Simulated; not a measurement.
## Density-of-states calculation, with input and output: Ta11N12 (part 2 of 2)

The same run, continued: Ta11N12 (23 atoms in the cell); DFT PBE, scalar-relativistic, plane waves, PAW, no spin polarisation; cutoff 420 eV, 6×6×6 k-mesh, Gaussian smearing of 0.1 eV. The structure was built on a prototype by a generator; it need not be a known phase. It belongs to a series of runs on one base structure; here: 1 of 12 Ta atoms taken out at random, relaxed.

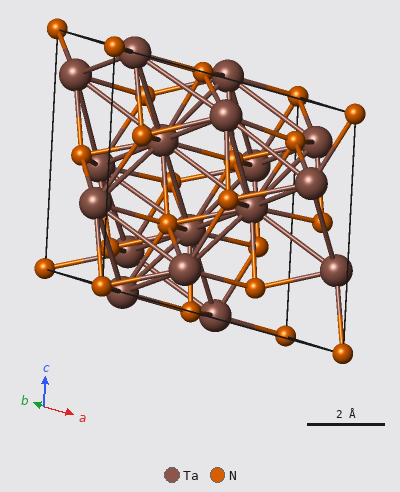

Figure 1. The structure as given in the input (ball-and-stick view of the cell of the calculation, seen at an oblique angle).

## Output, continued
```
  k-point 1: bands = ["-49.9495", "-49.9188", "-49.9111", "-49.9036", "-49.8968", "-49.8762", "-49.8206", "-49.8074", "-49.6404", "-49.6397", "-49.6331", "-17.0046", "-16.9369", "-16.9254", "-16.9239", "-16.8957", "-16.8254", "-16.7225", "-16.6863", "-16.6625", "-16.6447", "-16.6126", "-16.6003", "-16.5799", "-16.5464", "-16.5303", "-16.5130", "-16.4396", "-16.4170", "-16.3670", "-16.3625", "-16.3067", "-16.2394", "-16.2075", "-16.1719", "-16.1457", "-16.1103", "-16.0999", "-16.0841", "-16.0412", "-16.0173", "-16.0162", "-15.9862", "-15.9749", "1.2838", "2.8884", "3.0394", "3.0893", "3.1355", "3.2568", "3.3351", "3.4016", "3.4754", "3.5573", "3.5754", "3.6068", "10.6355", "10.6533", "10.9381", "11.0371", "11.2941", "11.4563", "11.5758", "11.7592", "11.9464", "12.1130", "12.2389", "12.4013", "12.5515", "12.7468", "12.7683", "12.9782", "13.0667", "13.3182", "13.4154", "13.5472", "13.7877", "13.8933", "13.9917", "14.1324", "14.2113", "14.2703", "14.3073", "14.3753", "14.3929", "14.6619", "14.7802", "14.8651", "15.0761", "15.3094", "15.4963", "15.5678", "15.9457", "16.0586", "16.1927", "16.6860", "17.1900", "17.3649", "17.4187", "17.7402", "17.7737", "18.6724", "18.7922", "18.9291", "20.3397", "20.7190", "20.8603", "21.0251", "21.3748", "21.4860", "21.6535", "21.6854", "21.7752"]
  k-point 2: bands = ["-49.9445", "-49.9263", "-49.9104", "-49.9044", "-49.8918", "-49.8790", "-49.8200", "-49.8082", "-49.6404", "-49.6384", "-49.6340", "-17.0149", "-16.9551", "-16.9537", "-16.8918", "-16.8864", "-16.8769", "-16.7904", "-16.7185", "-16.7064", "-16.6681", "-16.6246", "-16.5484", "-16.5038", "-16.4890", "-16.4298", "-16.4164", "-16.3988", "-16.3905", "-16.3408", "-16.3361", "-16.3104", "-16.2555", "-16.2278", "-16.1763", "-16.1661", "-16.1402", "-16.1271", "-16.0993", "-16.0903", "-16.0675", "-16.0220", "-16.0072", "-15.9729", "1.5786", "2.5107", "3.0110", "3.0780", "3.1307", "3.2481", "3.3402", "3.4025", "3.4449", "3.5626", "3.6362", "3.6520", "10.8135", "10.8401", "10.9492", "11.0141", "11.1311", "11.2551", "11.6260", "11.6535", "11.7633", "11.8534", "12.0867", "12.2447", "12.6419", "13.0578", "13.1909", "13.2517", "13.2650", "13.3756", "13.5457", "13.6152", "13.7563", "13.7818", "13.8869", "14.0568", "14.0991", "14.2445", "14.3578", "14.4055", "14.4890", "14.5337", "14.7122", "14.9141", "14.9347", "15.1061", "15.2749", "15.3414", "16.3578", "16.4488", "16.7176", "16.9718", "17.0941", "17.2619", "17.3137", "17.6017", "17.7031", "18.5012", "18.7819", "19.0483", "20.2015", "20.6687", "20.7771", "20.8847", "21.1955", "21.2627", "21.3775", "21.4634", "21.6682"]
  k-point 67: bands = ["-49.9330", "-49.9329", "-49.9150", "-49.9030", "-49.8863", "-49.8862", "-49.8189", "-49.8107", "-49.6377", "-49.6369", "-49.6369", "-17.1137", "-16.9094", "-16.9094", "-16.8524", "-16.8096", "-16.8096", "-16.7374", "-16.7374", "-16.7056", "-16.6588", "-16.6588", "-16.5920", "-16.5232", "-16.4941", "-16.4941", "-16.4178", "-16.4178", "-16.3640", "-16.3640", "-16.3307", "-16.2635", "-16.2407", "-16.2407", "-16.2118", "-16.2118", "-16.2049", "-16.1568", "-16.1068", "-16.1015", "-16.0634", "-16.0634", "-15.9244", "-15.9244", "2.6091", "2.6091", "2.6756", "2.7139", "2.7139", "2.9726", "3.3049", "3.3049", "3.3058", "3.7055", "3.7055", "3.8362", "9.6923", "11.5276", "11.5386", "11.5386", "11.9462", "12.0724", "12.1139", "12.1287", "12.1287", "12.3534", "12.3534", "12.4559", "12.4559", "12.7150", "12.7917", "12.7917", "12.9314", "13.1224", "13.1344", "13.1344", "13.1405", "13.2125", "13.2126", "13.4922", "13.6223", "13.6224", "13.8579", "13.8580", "14.6113", "14.6404", "14.6404", "14.9047", "14.9047", "14.9986", "15.5719", "15.5719", "16.7934", "16.7934", "17.0861", "17.1074", "17.1074", "18.1777", "18.2543", "18.2543", "18.5626", "18.5627", "18.8626", "19.5651", "19.5652", "19.8988", "20.4348", "20.4760", "20.4760", "20.9575", "21.0321", "21.0405", "21.0405"]
--- Löwdin populations: 23 sites ---
  site symbol       q [e]
     0     Ta     12.1225
     1     Ta     12.2046
     2     Ta     12.1441
     3     Ta     12.1225
     4     Ta     12.1225
     5     Ta     12.1225
     6     Ta     12.2046
     7     Ta     12.1225
     8     Ta     12.2046
     9     Ta     12.1441
    10     Ta     12.1225
    11      N      5.6967
    12      N      5.6967
    13      N      5.6967
    14      N      5.7143
    15      N      5.6967
    16      N      5.6967
    17      N      5.6855
    18      N      5.7143
    19      N      5.7143
    20      N      5.6855
    21      N      5.6967
    22      N      5.6855
  spilling = 0.004846 (of n_electrons = 203.000000)
```

## File populations.tsv
```
# site	symbol	l	j	q
# orbitals = lowdin
# n_electrons = 203.000000
# spilling = 0.004846
0	Ta	0_5S	-	1.950209
0	Ta	0_6S	-	0.536547
0	Ta	1_5P	-	5.981031
0	Ta	2_5D	-	3.654688
1	Ta	0_5S	-	1.948499
1	Ta	0_6S	-	0.535972
1	Ta	1_5P	-	5.983276
1	Ta	2_5D	-	3.736865
2	Ta	0_5S	-	1.956021
2	Ta	0_6S	-	0.531033
2	Ta	1_5P	-	5.983963
2	Ta	2_5D	-	3.673035
3	Ta	0_5S	-	1.950208
3	Ta	0_6S	-	0.536549
3	Ta	1_5P	-	5.981031
3	Ta	2_5D	-	3.654702
4	Ta	0_5S	-	1.950208
4	Ta	0_6S	-	0.536549
4	Ta	1_5P	-	5.981032
4	Ta	2_5D	-	3.654693
5	Ta	0_5S	-	1.950208
5	Ta	0_6S	-	0.536549
5	Ta	1_5P	-	5.981031
5	Ta	2_5D	-	3.654702
6	Ta	0_5S	-	1.948499
6	Ta	0_6S	-	0.535970
6	Ta	1_5P	-	5.983276
6	Ta	2_5D	-	3.736863
7	Ta	0_5S	-	1.950208
7	Ta	0_6S	-	0.536549
7	Ta	1_5P	-	5.981032
7	Ta	2_5D	-	3.654693
8	Ta	0_5S	-	1.948499
8	Ta	0_6S	-	0.535970
8	Ta	1_5P	-	5.983276
8	Ta	2_5D	-	3.736863
9	Ta	0_5S	-	1.956021
9	Ta	0_6S	-	0.531033
9	Ta	1_5P	-	5.983963
9	Ta	2_5D	-	3.673035
10	Ta	0_5S	-	1.950209
10	Ta	0_6S	-	0.536547
10	Ta	1_5P	-	5.981031
10	Ta	2_5D	-	3.654688
11	N	0_2S	-	1.502245
11	N	1_2P	-	4.194414
12	N	0_2S	-	1.502248
12	N	1_2P	-	4.194413
13	N	0_2S	-	1.502245
13	N	1_2P	-	4.194414
14	N	0_2S	-	1.494122
14	N	1_2P	-	4.220175
15	N	0_2S	-	1.502249
15	N	1_2P	-	4.194413
16	N	0_2S	-	1.502249
16	N	1_2P	-	4.194413
17	N	0_2S	-	1.499915
17	N	1_2P	-	4.185615
18	N	0_2S	-	1.494122
18	N	1_2P	-	4.220175
19	N	0_2S	-	1.494124
19	N	1_2P	-	4.220175
20	N	0_2S	-	1.499915
20	N	1_2P	-	4.185613
21	N	0_2S	-	1.502248
21	N	1_2P	-	4.194413
22	N	0_2S	-	1.499915
22	N	1_2P	-	4.185613
```

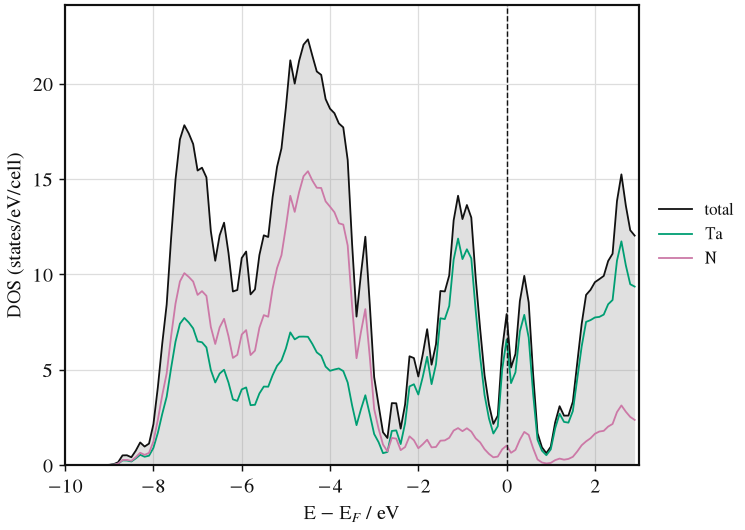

Figure 2. Density of states (projected on Löwdin-orthogonalised atomic shells), with energies from the Fermi level. There are states at the Fermi level: a metal at this level of theory.

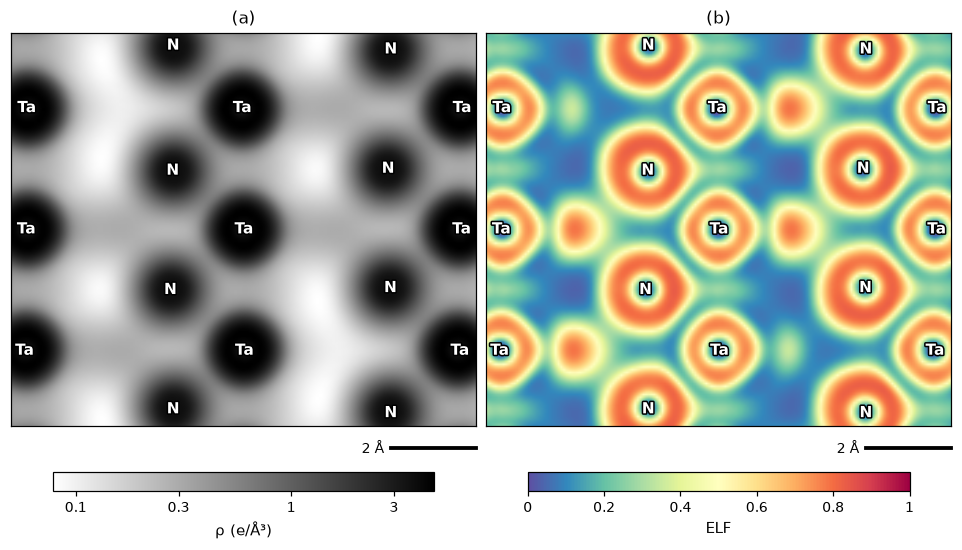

Figure 3. (a) valence pseudo-density; (b) ELF on the (100) plane of the conventional cell. Ta–N (2.16 Å): ρ at the midpoint is about 0.65 e/Å³; the ELF is about 0.25 at the midpoint (no shared pair; the contact is polar). Ta–Ta (2.85 Å): ρ is about 0.31 e/Å³ halfway; the ELF is about 0.30 at the midpoint; no localised pair between them. Ta–N (2.24 Å): ρ is about 0.53 e/Å³ halfway; the ELF is about 0.20 at the midpoint (a polar contact without a shared pair, in a metal). Away from the nuclei the density in this plane falls to 0.08 e/Å³ at its lowest. The strong features right at Ta lie inside the PAW spheres (semicore, d or f shells) and say nothing about bonding. The fields are those of the smooth PAW valence density.

The run was set up as follows.

## The input
```yaml
crystal:
  lattice:
    - [-5.905323, -2.2e-05, -2.848164]
    - [2.952685, 5.114151, -2.848168]
    - [2.952651, -5.114135, -2.848175]
  atoms:
    - { symbol: Ta, position: [0.6723740612, 0.3315702915, 0.4967412772] }
    - { symbol: Ta, position: [0.3341301567, 0.9991039592, 0.1664585968] }
    - { symbol: Ta, position: [0.5122699928, 0.1789243026, 0.8454369253] }
    - { symbol: Ta, position: [0.9942097832, 0.1696621521, 0.3348313192] }
    - { symbol: Ta, position: [0.5030070721, 0.6683193068, 0.3273742887] }
    - { symbol: Ta, position: [0.1635742247, 0.3390247089, 0.9980840759] }
    - { symbol: Ta, position: [0.833290794, 0.0007847552, 0.6656177562] }
    - { symbol: Ta, position: [0.6649145306, 0.8302308561, 0.0055373578] }
    - { symbol: Ta, position: [0.3324498113, 0.4999442776, 0.6672978918] }
    - { symbol: Ta, position: [0.1543097792, 0.8209642374, 0.487477325] }
    - { symbol: Ta, position: [0.0016624502, 0.6608611702, 0.8361755214] }
    - { symbol: "N", position: [0.004638724, 0.4969866648, 0.5139144548] }
    - { symbol: "N", position: [0.661943562, 0.1524890876, 0.1694185841] }
    - { symbol: "N", position: [0.8362502297, 0.3285963786, 0.8190006407] }
    - { symbol: "N", position: [0.3332927971, 0.3354729908, 0.3309305583] }
    - { symbol: "N", position: [0.8303317802, 0.8474015799, 0.3378057933] }
    - { symbol: "N", position: [0.4858356807, 0.5029045821, 0.9951106524] }
    - { symbol: "N", position: [0.169701253, 0.1635358801, 0.666459021] }
    - { symbol: "N", position: [0.9977629734, 0.9999410969, 0.0019854079] }
    - { symbol: "N", position: [0.6688163914, 0.6644183915, 0.6664570176] }
    - { symbol: "N", position: [0.4968821929, 0.9999464818, 0.5028685208] }
    - { symbol: "N", position: [0.1807456722, 0.6712887471, 0.1634989255] }
    - { symbol: "N", position: [0.333288409, 0.8363533927, 0.8300489685] }
basis:
  ecutwfc: 420
kpoints:
  mp_grid: { grid: [6, 6, 6] }
hamiltonian:
  xc: pbe
scf:
  occupations: { method: gaussian, width: 0.1 }
  n_extra_bands: 11
output:
  forces: true
  stress: true
  eigenvalues: true
  populations: true
  dos:
    method: { smearing: { sigma: 0.1, scheme: gaussian } }
    projected: true
    de: 0.02
  write_density: true
  write_potential: true
  elf: true
  volumetric_format: npy
```

Launch command:
```bash
dft run input.yaml --threads 4 --pin off --max-ram 9216MiB --backend cpu --events-out ev --progress --plain --runs-dir out
```

## Key numbers

```csv
quantity,value
outcome,converged
space group (tolerance 0.01 Å),R32 (155)
electrons treated,203
free energy,−113886.8849 eV
Fermi energy,18.546 eV
gap on the k-point mesh,none (metallic)
pressure,−0.10 GPa
largest force (length of the vector),0.008 eV/Å
hardware,"4 threads of AMD EPYC (Zen 5), 32 GiB of memory available, shared host"
wall time,32 s (CPU time 2.1 min)
peak memory,1.8 GiB
```

## Notes

Warnings of the run: near-symmetries of the structure were not used; the structure was made exactly symmetric. Spin–orbit coupling is left out, which matters for Ta. The cell holds an odd number of electrons but the run has no spin polarisation.
